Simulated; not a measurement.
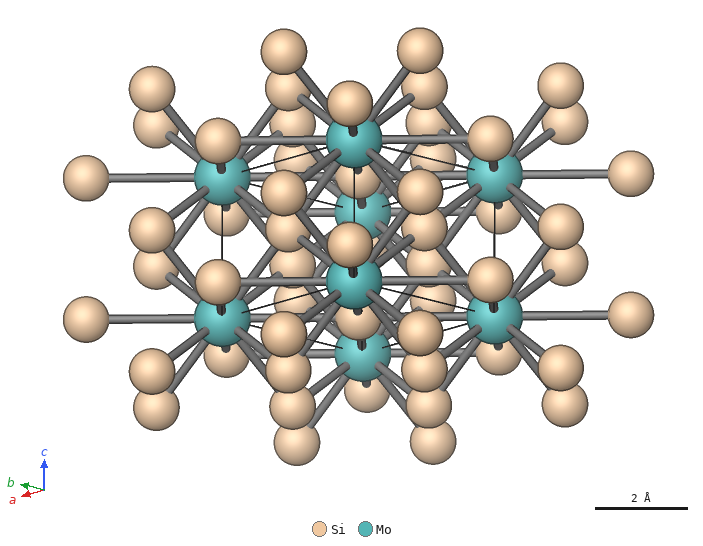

Ball-and-stick representation of a periodic structure, projected from a general direction. One conventional unit cell is outlined, and atoms on its boundary appear in each equivalent place. The bonded neighbours beyond the faces are included.

Si₃Mo, space group P4/mmm (No. 123), a = 4.19 Å, b = 4.19 Å, c = 3.18 Å, α = 90.00°, β = 90.00°, γ = 90.00°.

Calculation details: DFT PBE, scalar-relativistic, plane waves, PAW; a cutoff energy of 420 eV, a 12×12×14 grid in reciprocal space, Gaussian smearing of 0.1 eV, no spin polarisation.

Question: Is it conducting or gapped at this level?

Answer: No gap: in this calculation bands cross the Fermi level.

Question: What is the pressure at this volume?

Answer: The computed pressure is 0.0 GPa, close to zero.

The model was built from a structure type filled with these elements by a generator (whether the compound takes this form wasn't checked). Earlier steps of the study may have refined or changed the cell and positions. It was the input of a calculation with the program.

Time and hardware: the PBE single point behind this (4 atoms in its input) took 58 s of wall time on one thread of Intel Xeon at 2.7 GHz, with a peak memory of 0.56 GiB. The command was `dft run input.yaml --threads 1 --pin off --max-ram 2560MiB --backend cpu --events-out ev --progress --plain --runs-dir out`. The host was shared, and the program was a development build.
